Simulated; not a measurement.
Single-point calculation, with input and output: MnSi (part 2 of 3)

The same run, continued: MnSi (Fm-3m, 2 atoms in the cell); DFT, r2SCAN, plane waves, PAW, spin-polarised; cutoff 500 eV, 14×14×14 k-mesh, Fermi–Dirac smearing of 0.08 eV, collinear spins. Some settings of this run were made unusual or wrong on purpose.

Geometry of the input (Å; fractional positions):
```
0.0000  2.1370  2.1370
2.1370  0.0000  2.1370
2.1370  2.1370  0.0000
Mn 0.0000  0.0000  0.0000
Si 0.5000  0.5000  0.5000
```

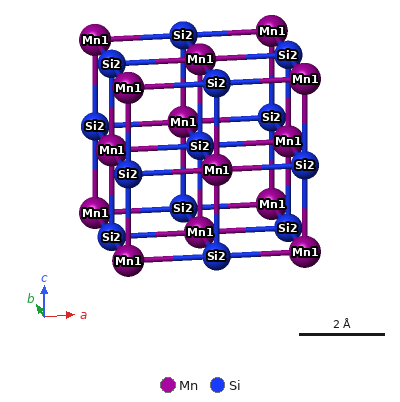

Figure 1. The input geometry (ball-and-stick view of the cell 4 times as large as that of the calculation, set on its symmetry axes, seen slightly off an axis; atoms are numbered from 1 in the order of the input).

### Output, continued
```
SCF iter   1: F=—  HF=-4538.638922 eV  |F-HF|=—  |Δ(HF+E_count)|=         —  Δρ=9.04e-2 (↑9.04e-2 ↓4.96e-2)  dr2=2.77e0  dr2_τ=2.55e-2  dr2_m=1.71e-1  M=2.384 μB ∫|m|=2.615 μB  β_m=0.02  ethr=3.10e-3  ⟨swp⟩=5.1  Hψ=15690  notcnv=0
Mixer restart at iter 1: flushing history
preconditioner: auto → Kerker (q_TF=auto, 2.716 Å⁻¹)  [metal: Δε(μ)=0.023 eV  Ē_g=11.334 eV  σ=0.080 eV  W_gap=0.07  n_scr=8 (ndim 1)  ℏωp=27.9 eV  f_vac=0.000  D(μ)=0.77/eV (n_scr^D=8)]
spin=Collinear: Kerker preconditioning applied to the charge; magnetization (m = ρ↑ − ρ↓) channel mixes plain (no charge-response kernel on spin).
SCF iter   2: F=—  HF=-4538.736767 eV  |F-HF|=—  |Δ(HF+E_count)|=   9.78e-2  Δρ=8.85e-2 (↑8.85e-2 ↓4.97e-2)  dr2=2.71e0  dr2_τ=1.82e-2  dr2_m=1.64e-1  M=2.372 μB ∫|m|=2.611 μB  β_m=0.02  ethr=3.10e-3  ⟨swp⟩=2.0  Hψ=5707  notcnv=0  defer=139
SCF iter   3: F=—  HF=-4538.706364 eV  |F-HF|=—  |Δ(HF+E_count)|=   3.04e-2  Δρ=8.69e-2 (↑8.69e-2 ↓4.93e-2)  dr2=2.64e0  dr2_τ=1.69e-2  dr2_m=1.56e-1  M=2.372 μB ∫|m|=2.614 μB  β_m=0.02  ethr=3.10e-3  ⟨swp⟩=1.0  Hψ=3121  notcnv=0  defer=138
SCF iter   4: F=—  HF=-4538.678524 eV  |F-HF|=—  |Δ(HF+E_count)|=   2.78e-2  Δρ=8.53e-2 (↑8.53e-2 ↓4.90e-2)  dr2=2.57e0  dr2_τ=1.63e-2  dr2_m=1.48e-1  M=2.372 μB ∫|m|=2.616 μB  β_m=0.02  ethr=3.10e-3  ⟨swp⟩=1.0  Hψ=3120  notcnv=0  defer=138
SCF iter   5: F=—  HF=-4538.651541 eV  |F-HF|=—  |Δ(HF+E_count)|=   2.70e-2  Δρ=8.37e-2 (↑8.37e-2 ↓4.86e-2)  dr2=2.50e0  dr2_τ=1.57e-2  dr2_m=1.41e-1  M=2.372 μB ∫|m|=2.619 μB  β_m=0.02  ethr=3.10e-3  ⟨swp⟩=1.0  Hψ=3120  notcnv=0  defer=138
SCF iter   6: F=—  HF=-4538.625486 eV  |F-HF|=—  |Δ(HF+E_count)|=   2.61e-2  Δρ=8.21e-2 (↑8.21e-2 ↓4.82e-2)  dr2=2.43e0  dr2_τ=1.52e-2  dr2_m=1.34e-1  M=2.372 μB ∫|m|=2.621 μB  β_m=0.02  ethr=3.10e-3  ⟨swp⟩=1.0  Hψ=3120  notcnv=0  defer=138
SCF iter   7: F=—  HF=-4542.662350 eV  |F-HF|=—  |Δ(HF+E_count)|=         —  Δρ=3.57e-1 (↑3.57e-1 ↓1.29e-1)  dr2=1.04e1  dr2_τ=1.83e-1  dr2_m=1.01e1  M=-0.039 μB ∫|m|=0.063 μB  β_m=1.00  ethr=3.10e-3  ⟨swp⟩=1.0  Hψ=3120  notcnv=0  defer=138
Mixer restart at iter 7: flushing history
SCF iter   8: F=—  HF=-4544.523327 eV  |F-HF|=—  |Δ(HF+E_count)|=         —  Δρ=3.84e-1 (↑1.85e-1 ↓3.84e-1)  dr2=4.61e1  dr2_τ=1.22e-1  dr2_m=1.96e0  M=-1.071 μB ∫|m|=1.134 μB  β_m=0.01  ethr=2.63e-4  ⟨swp⟩=5.8  Hψ=12124  notcnv=0  defer=129
Mixer restart at iter 8: flushing history
SCF iter   9: F=—  HF=-4544.304733 eV  |F-HF|=—  |Δ(HF+E_count)|=   2.19e-1  Δρ=3.85e-1 (↑1.78e-1 ↓3.85e-1)  dr2=4.52e1  dr2_τ=1.03e-1  dr2_m=2.13e0  M=-1.120 μB ∫|m|=1.187 μB  β_m=0.01  ethr=2.63e-4  ⟨swp⟩=2.7  Hψ=7145  notcnv=0  defer=79
SCF iter  10: F=—  HF=-4544.168348 eV  |F-HF|=—  |Δ(HF+E_count)|=   1.36e-1  Δρ=3.82e-1 (↑1.74e-1 ↓3.82e-1)  dr2=4.41e1  dr2_τ=1.01e-1  dr2_m=2.14e0  M=-1.131 μB ∫|m|=1.198 μB  β_m=0.01  ethr=2.63e-4  ⟨swp⟩=2.0  Hψ=4953  notcnv=0  defer=79
SCF iter  11: F=—  HF=-4544.028106 eV  |F-HF|=—  |Δ(HF+E_count)|=   1.40e-1  Δρ=3.78e-1 (↑1.70e-1 ↓3.78e-1)  dr2=4.30e1  dr2_τ=9.97e-2  dr2_m=2.16e0  M=-1.141 μB ∫|m|=1.208 μB  β_m=0.01  ethr=2.63e-4  ⟨swp⟩=2.0  Hψ=4044  notcnv=0  defer=79
SCF iter  12: F=—  HF=-4543.900863 eV  |F-HF|=—  |Δ(HF+E_count)|=   1.27e-1  Δρ=3.75e-1 (↑1.66e-1 ↓3.75e-1)  dr2=4.19e1  dr2_τ=9.84e-2  dr2_m=2.16e0  M=-1.149 μB ∫|m|=1.218 μB  β_m=0.01  ethr=2.63e-4  ⟨swp⟩=2.0  Hψ=4018  notcnv=0  defer=79
SCF iter  13: F=—  HF=-4543.775927 eV  |F-HF|=—  |Δ(HF+E_count)|=   1.25e-1  Δρ=3.72e-1 (↑1.63e-1 ↓3.72e-1)  dr2=4.09e1  dr2_τ=9.70e-2  dr2_m=2.17e0  M=-1.157 μB ∫|m|=1.226 μB  β_m=0.01  ethr=2.63e-4  ⟨swp⟩=2.0  Hψ=4532  notcnv=0  defer=79
SCF iter  14: F=—  HF=-4543.652857 eV  |F-HF|=—  |Δ(HF+E_count)|=   1.23e-1  Δρ=3.68e-1 (↑1.60e-1 ↓3.68e-1)  dr2=3.99e1  dr2_τ=9.56e-2  dr2_m=2.17e0  M=-1.164 μB ∫|m|=1.233 μB  β_m=0.01  ethr=2.63e-4  ⟨swp⟩=2.0  Hψ=4238  notcnv=0  defer=78
SCF iter  15: F=—  HF=-4543.534196 eV  |F-HF|=—  |Δ(HF+E_count)|=   1.19e-1  Δρ=3.65e-1 (↑1.56e-1 ↓3.65e-1)  dr2=3.90e1  dr2_τ=9.43e-2  dr2_m=2.18e0  M=-1.173 μB ∫|m|=1.243 μB  β_m=0.01  ethr=2.63e-4  ⟨swp⟩=2.0  Hψ=4233  notcnv=0  defer=77
SCF iter  16: F=—  HF=-4543.423325 eV  |F-HF|=—  |Δ(HF+E_count)|=   1.11e-1  Δρ=3.62e-1 (↑1.53e-1 ↓3.62e-1)  dr2=3.81e1  dr2_τ=9.29e-2  dr2_m=2.17e0  M=-1.177 μB ∫|m|=1.247 μB  β_m=0.01  ethr=2.63e-4  ⟨swp⟩=2.0  Hψ=4089  notcnv=0  defer=77
SCF iter  17: F=—  HF=-4543.307755 eV  |F-HF|=—  |Δ(HF+E_count)|=   1.16e-1  Δρ=3.59e-1 (↑1.50e-1 ↓3.59e-1)  dr2=3.71e1  dr2_τ=9.16e-2  dr2_m=2.17e0  M=-1.184 μB ∫|m|=1.255 μB  β_m=0.01  ethr=2.63e-4  ⟨swp⟩=2.0  Hψ=4682  notcnv=0  defer=76
SCF iter  18: F=—  HF=-4543.195534 eV  |F-HF|=—  |Δ(HF+E_count)|=   1.12e-1  Δρ=3.55e-1 (↑1.47e-1 ↓3.55e-1)  dr2=3.62e1  dr2_τ=9.03e-2  dr2_m=2.16e0  M=-1.189 μB ∫|m|=1.260 μB  β_m=0.01  ethr=2.63e-4  ⟨swp⟩=2.0  Hψ=4342  notcnv=0  defer=76
SCF iter  19: F=—  HF=-4543.090053 eV  |F-HF|=—  |Δ(HF+E_count)|=   1.05e-1  Δρ=3.52e-1 (↑1.44e-1 ↓3.52e-1)  dr2=3.53e1  dr2_τ=8.89e-2  dr2_m=2.16e0  M=-1.195 μB ∫|m|=1.266 μB  β_m=0.01  ethr=2.63e-4  ⟨swp⟩=2.0  Hψ=4236  notcnv=0  defer=76
SCF iter  20: F=—  HF=-4543.008303 eV  |F-HF|=—  |Δ(HF+E_count)|=   8.17e-2  Δρ=3.50e-1 (↑1.40e-1 ↓3.50e-1)  dr2=3.45e1  dr2_τ=8.77e-2  dr2_m=2.21e0  M=-1.215 μB ∫|m|=1.287 μB  β_m=0.01  ethr=2.63e-4  ⟨swp⟩=2.0  Hψ=4206  notcnv=0  defer=76
SCF iter  21: F=—  HF=-4542.900716 eV  |F-HF|=—  |Δ(HF+E_count)|=   1.08e-1  Δρ=3.47e-1 (↑1.37e-1 ↓3.47e-1)  dr2=3.36e1  dr2_τ=8.61e-2  dr2_m=2.20e0  M=-1.218 μB ∫|m|=1.290 μB  β_m=0.01  ethr=2.63e-4  ⟨swp⟩=2.0  Hψ=4523  notcnv=0  defer=75
SCF iter  22: F=—  HF=-4542.809294 eV  |F-HF|=—  |Δ(HF+E_count)|=   9.14e-2  Δρ=3.43e-1 (↑1.35e-1 ↓3.43e-1)  dr2=3.29e1  dr2_τ=8.49e-2  dr2_m=2.18e0  M=-1.219 μB ∫|m|=1.292 μB  β_m=0.01  ethr=2.63e-4  ⟨swp⟩=2.0  Hψ=4201  notcnv=0  defer=75
SCF iter  23: F=—  HF=-4542.716066 eV  |F-HF|=—  |Δ(HF+E_count)|=   9.32e-2  Δρ=3.40e-1 (↑1.32e-1 ↓3.40e-1)  dr2=3.21e1  dr2_τ=8.37e-2  dr2_m=2.18e0  M=-1.226 μB ∫|m|=1.299 μB  β_m=0.01  ethr=2.63e-4  ⟨swp⟩=2.0  Hψ=4110  notcnv=0  defer=75
SCF iter  24: F=—  HF=-4542.628372 eV  |F-HF|=—  |Δ(HF+E_count)|=   8.77e-2  Δρ=3.37e-1 (↑1.29e-1 ↓3.37e-1)  dr2=3.13e1  dr2_τ=8.24e-2  dr2_m=2.18e0  M=-1.233 μB ∫|m|=1.306 μB  β_m=0.01  ethr=2.63e-4  ⟨swp⟩=2.0  Hψ=4253  notcnv=0  defer=74
SCF iter  25: F=—  HF=-4542.547205 eV  |F-HF|=—  |Δ(HF+E_count)|=   8.12e-2  Δρ=3.34e-1 (↑1.26e-1 ↓3.34e-1)  dr2=3.06e1  dr2_τ=8.12e-2  dr2_m=2.17e0  M=-1.237 μB ∫|m|=1.311 μB  β_m=0.01  ethr=2.63e-4  ⟨swp⟩=2.0  Hψ=4411  notcnv=0  defer=74
SCF iter  26: F=—  HF=-4542.460932 eV  |F-HF|=—  |Δ(HF+E_count)|=   8.63e-2  Δρ=3.31e-1 (↑1.23e-1 ↓3.31e-1)  dr2=2.98e1  dr2_τ=7.99e-2  dr2_m=2.17e0  M=-1.244 μB ∫|m|=1.318 μB  β_m=0.01  ethr=2.63e-4  ⟨swp⟩=2.0  Hψ=4404  notcnv=0  defer=74
SCF iter  27: F=—  HF=-4542.389490 eV  |F-HF|=—  |Δ(HF+E_count)|=   7.14e-2  Δρ=3.28e-1 (↑1.21e-1 ↓3.28e-1)  dr2=2.91e1  dr2_τ=7.87e-2  dr2_m=2.16e0  M=-1.249 μB ∫|m|=1.323 μB  β_m=0.01  ethr=2.63e-4  ⟨swp⟩=2.0  Hψ=4206  notcnv=0  defer=74
SCF iter  28: F=-4521.705309 eV  HF=-4542.311568 eV  |F-HF|=2.06e1  |Δ(HF+E_count)|=   7.79e-2  Δρ=3.25e-1 (↑1.19e-1 ↓3.25e-1)  dr2=2.84e1  dr2_τ=7.75e-2  dr2_m=2.15e0  M=-1.252 μB ∫|m|=1.326 μB  β_m=0.01  ethr=2.63e-4  ⟨swp⟩=2.0  Hψ=4175  notcnv=0  defer=74
SCF iter  29: F=-4522.197682 eV  HF=-4542.237673 eV  |F-HF|=2.00e1  |Δ(HF+E_count)|=   7.39e-2  Δρ=3.22e-1 (↑1.16e-1 ↓3.22e-1)  dr2=2.78e1  dr2_τ=7.64e-2  dr2_m=2.14e0  M=-1.256 μB ∫|m|=1.331 μB  β_m=0.01  ethr=2.63e-4  ⟨swp⟩=2.0  Hψ=4276  notcnv=0  defer=74
SCF iter  30: F=-4522.676069 eV  HF=-4542.166662 eV  |F-HF|=1.95e1  |Δ(HF+E_count)|=   7.10e-2  Δρ=3.19e-1 (↑1.14e-1 ↓3.19e-1)  dr2=2.71e1  dr2_τ=7.52e-2  dr2_m=2.13e0  M=-1.260 μB ∫|m|=1.335 μB  β_m=0.01  ethr=2.63e-4  ⟨swp⟩=2.0  Hψ=4233  notcnv=0  defer=74
SCF iter  31: F=-4523.140827 eV  HF=-4542.097933 eV  |F-HF|=1.90e1  |Δ(HF+E_count)|=   6.87e-2  Δρ=3.17e-1 (↑1.11e-1 ↓3.17e-1)  dr2=2.65e1  dr2_τ=7.40e-2  dr2_m=2.12e0  M=-1.264 μB ∫|m|=1.340 μB  β_m=0.01  ethr=2.63e-4  ⟨swp⟩=2.0  Hψ=4294  notcnv=0  defer=74
SCF iter  32: F=-4523.591282 eV  HF=-4542.031548 eV  |F-HF|=1.84e1  |Δ(HF+E_count)|=   6.64e-2  Δρ=3.14e-1 (↑1.09e-1 ↓3.14e-1)  dr2=2.59e1  dr2_τ=7.29e-2  dr2_m=2.11e0  M=-1.268 μB ∫|m|=1.344 μB  β_m=0.01  ethr=2.63e-4  ⟨swp⟩=2.0  Hψ=4166  notcnv=0  defer=74
SCF iter  33: F=-4524.030221 eV  HF=-4541.967500 eV  |F-HF|=1.79e1  |Δ(HF+E_count)|=   6.40e-2  Δρ=3.11e-1 (↑1.07e-1 ↓3.11e-1)  dr2=2.53e1  dr2_τ=7.18e-2  dr2_m=2.10e0  M=-1.271 μB ∫|m|=1.348 μB  β_m=0.01  ethr=2.63e-4  ⟨swp⟩=2.0  Hψ=4120  notcnv=0  defer=74
SCF iter  34: F=-4524.455601 eV  HF=-4541.905313 eV  |F-HF|=1.74e1  |Δ(HF+E_count)|=   6.22e-2  Δρ=3.08e-1 (↑1.05e-1 ↓3.08e-1)  dr2=2.47e1  dr2_τ=7.07e-2  dr2_m=2.09e0  M=-1.274 μB ∫|m|=1.351 μB  β_m=0.01  ethr=2.63e-4  ⟨swp⟩=2.0  Hψ=4224  notcnv=0  defer=74
SCF iter  35: F=-4524.871323 eV  HF=-4541.845457 eV  |F-HF|=1.70e1  |Δ(HF+E_count)|=   5.99e-2  Δρ=3.05e-1 (↑1.03e-1 ↓3.05e-1)  dr2=2.41e1  dr2_τ=6.97e-2  dr2_m=2.08e0  M=-1.277 μB ∫|m|=1.355 μB  β_m=0.01  ethr=2.63e-4  ⟨swp⟩=2.0  Hψ=4370  notcnv=0  defer=74
SCF iter  36: F=-4525.274761 eV  HF=-4541.787761 eV  |F-HF|=1.65e1  |Δ(HF+E_count)|=   5.77e-2  Δρ=3.02e-1 (↑1.01e-1 ↓3.02e-1)  dr2=2.36e1  dr2_τ=6.86e-2  dr2_m=2.06e0  M=-1.280 μB ∫|m|=1.358 μB  β_m=0.01  ethr=2.63e-4  ⟨swp⟩=2.0  Hψ=4187  notcnv=0  defer=74
SCF iter  37: F=-4525.666919 eV  HF=-4541.732021 eV  |F-HF|=1.61e1  |Δ(HF+E_count)|=   5.57e-2  Δρ=3.00e-1 (↑9.85e-2 ↓3.00e-1)  dr2=2.30e1  dr2_τ=6.76e-2  dr2_m=2.05e0  M=-1.283 μB ∫|m|=1.361 μB  β_m=0.01  ethr=2.63e-4  ⟨swp⟩=2.0  Hψ=4144  notcnv=0  defer=74
SCF iter  38: F=-4518.288679 eV  HF=-4544.211323 eV  |F-HF|=2.59e1  |Δ(HF+E_count)|=    2.48e0  Δρ=3.16e-1 (↑1.48e-1 ↓3.16e-1)  dr2=3.06e1  dr2_τ=6.57e-2  dr2_m=1.39e0  M=-1.037 μB ∫|m|=1.133 μB  ethr=5.26e-6  ⟨swp⟩=11.6  Hψ=34902  notcnv=0
Mixer restart at iter 38: flushing history
iteration 38: the SCF's residuals had fallen too slowly under its mixing. It goes on by minimising its free energy, and can end on another state than longer mixing would; under `scf.algorithm: density_mixing` no SCF does so, but by `scf.convergence.dm_fallback`
SCF iter  39: F=—  HF=-4541.540864 eV  |F-HF|=—  |Δ(HF+E_count)|=    2.67e0  Δρ=7.95e-2 (↑7.95e-2 ↓7.69e-2)  dr2=2.21e0  dr2_τ=1.87e-2  dr2_m=9.86e-3  M=-1.143 μB ∫|m|=1.304 μB  ethr=5.26e-6  ⟨swp⟩=3.7  Hψ=35456  notcnv=0
SCF iter  40: F=—  HF=-4540.786254 eV  |F-HF|=—  |Δ(HF+E_count)|=   7.55e-1  Δρ=1.86e-2 (↑1.86e-2 ↓7.43e-3)  dr2=7.28e-2  dr2_τ=8.34e-4  dr2_m=2.25e-2  M=-1.332 μB ∫|m|=1.558 μB  ethr=5.26e-6  ⟨swp⟩=4.1  Hψ=25639  notcnv=0
SCF iter  41: F=—  HF=-4540.799127 eV  |F-HF|=—  |Δ(HF+E_count)|=   1.29e-2  Δρ=2.56e-3 (↑2.56e-3 ↓8.36e-4)  dr2=1.76e-3  dr2_τ=1.22e-5  dr2_m=2.15e-4  M=-1.697 μB ∫|m|=1.956 μB  ethr=5.26e-6  ⟨swp⟩=4.4  Hψ=21475  notcnv=0
```

The run behind this (2 atoms in its input) needed 80 s of wall time on one thread of Arm Neoverse V1, with a peak memory of 0.53 GiB. Launch command: `dft run input.yaml --threads 1 --pin off --max-ram 3072MiB --backend cpu --events-out ev --progress --plain --runs-dir out`. The host was shared with other jobs. The program was a development build.
